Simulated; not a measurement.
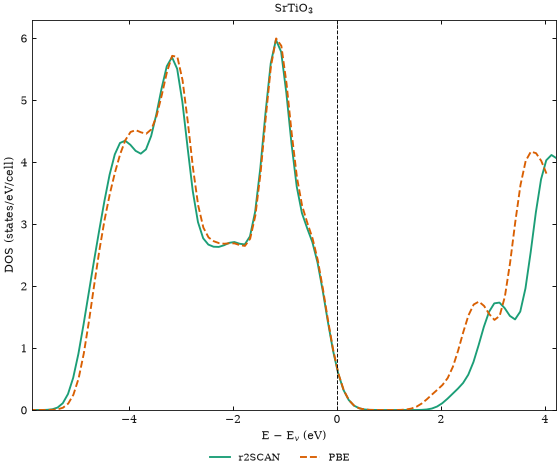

Total densities of states of SrTiO3 (cubic perovskite type before straining), space group P4/mmm (No. 123), 5 atoms in the cell, relaxed with r2SCAN, then under −2 % epitaxial xy strain (a = 3.829 Å, c = 3.958 Å (tetragonal axes)), by two methods on the same cell. The DOS curves are built from the levels of the k mesh with Gaussians 0.55 eV wide, which also blur the band edges; ripples of that width can come from the mesh. Each is counted from its own valence-band top.

**How do the methods compare?**

r2SCAN gives a gap of 2.25 eV and PBE gives a gap of 1.86 eV.

Settings. r2SCAN: built-in PAW set, no spin polarisation, no spin-orbit coupling, 6×6×6 k mesh, 500 eV cutoff, fixed occupations. PBE: built-in PAW set, no spin polarisation, no spin-orbit coupling, 6×6×6 k mesh, 420 eV cutoff, Fermi-Dirac smearing of 0.02 eV.

Gaps are the smallest over all k points computed. The cell is at 6 GPa in r2SCAN and 10 GPa in PBE. LDA, GGA and most meta-GGA functionals understate gaps. The cell was built by a generator and needn't be a form met in nature. r2SCAN: the PAW data sets were made with another functional.

Wall-clock times with 5 atoms in the input: PBE single point, 1.5 s; r2SCAN single point, 3.8 s. They ran on 2 threads of AMD EPYC 7R13 (Zen 3). Each time covers all that its run computed. The hosts were shared, so the times are rough. The program was a development build.
